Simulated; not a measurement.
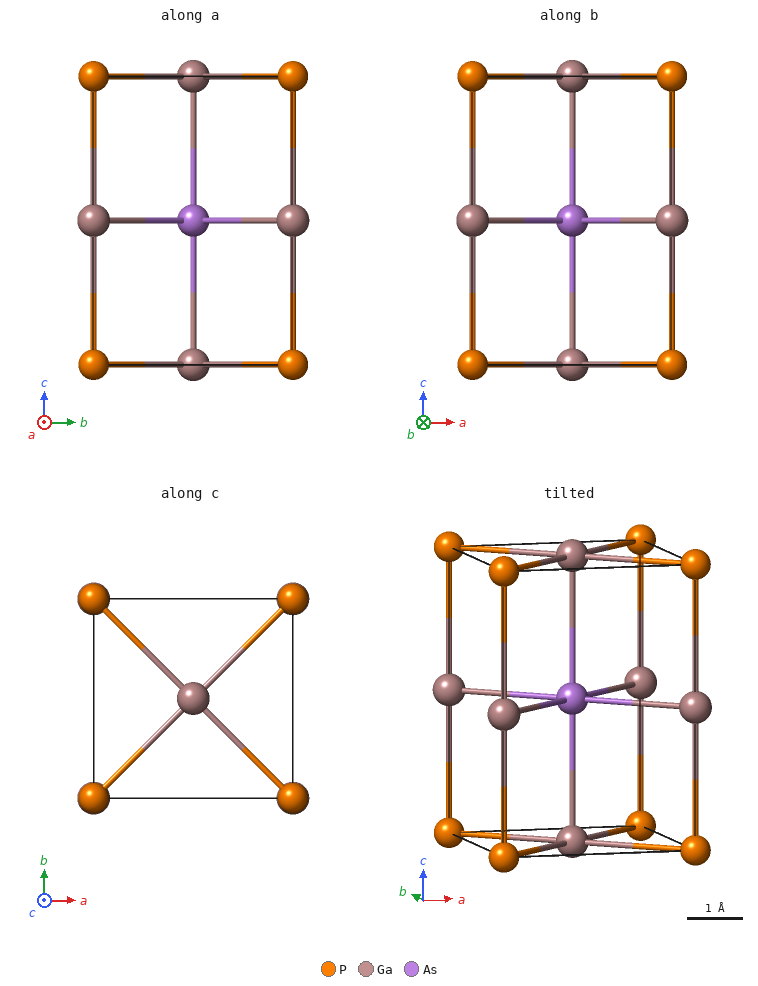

Structure drawing (ball-and-stick), viewed along the a axis, along the b axis, along the c axis and slightly off an axis. Thin lines show the conventional unit cell, with boundary atoms drawn in all their periodic places.

Lattice parameters: a = 3.671 Å, b = 3.671 Å, c = 5.312 Å, α = 90.00°, β = 90.00°, γ = 90.00°. Put a along x and b in the xy plane.

**Put the structure into a POSCAR file.**

```
P Ga As
1.0
     3.671    0.000    0.000
     0.000    3.671    0.000
     0.000    0.000    5.312
P Ga As
1 2 1
Direct
  0.0000 0.0000 0.0000
  0.0000 0.0000 0.5000
  0.5000 0.5000 0.0000
  0.5000 0.5000 0.5000
```

Origin of the cell: a structure type filled with these elements by a generator (whether the compound takes this form wasn't checked). Earlier steps of the study may have refined or changed the cell and positions. It was run through an electronic-structure code as a DFT input.

Cost: the PBE band structure behind this (4 atoms in its input) needed 5.2 s on 2 threads (processor not recorded). The program was a development build.
